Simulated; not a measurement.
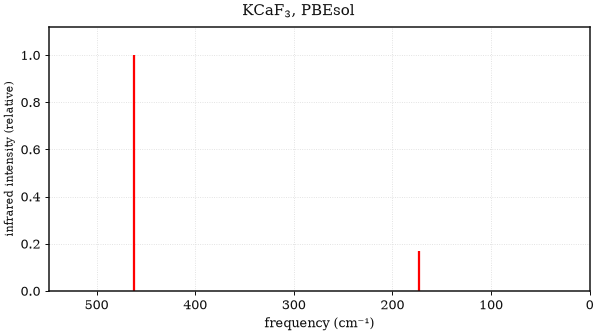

The picture above shows the infrared spectrum of the zone-centre phonons for KCaF₃, space group Pm-3m (No. 221) (cell built by us, not taken from a database). The spectrum is scaled to its strongest line. These are zero-field (TO) frequencies; inactive modes don't show. Modes with imaginary frequency are left out of the spectrum.

Structure:
```
K Ca F
1.0
     4.34820    0.00000    0.00000
     0.00000    4.34820    0.00000
     0.00000    0.00000    4.34820
K Ca F
1 1 3
Direct
  0.00000 0.00000 0.00000
  0.50000 0.50000 0.50000
  0.50000 0.50000 0.00000
  0.50000 0.00000 0.50000
  0.00000 0.50000 0.50000
```

Method: infrared-active and silent optical phonons at the zone centre of an insulator with atoms at rest in the given cell, intensity summed over the level, zero macroscopic field, imaginary frequencies are negative; PAW. Level: PBEsol, no spin polarisation.

wave cutoff 420 eV; k mesh 6×6×6; occupations fixed; pressure 2.3 GPa.

### Which are the strongest infrared lines?

The strongest infrared line is at 462.5 cm⁻¹, followed by 173.4 (17 % of it).

Run time: the PBEsol phonon run behind this took 3.5 min of wall time on one thread of Intel Xeon at 2.5 GHz (Skylake/Cascade Lake), with a peak memory of 0.89 GiB. Command: `dft run input.yaml --threads 1 --pin off --max-ram 2560MiB --backend cpu --events-out ev --progress --plain --runs-dir out`. The host was shared, so the time is rough. The program was a development build.
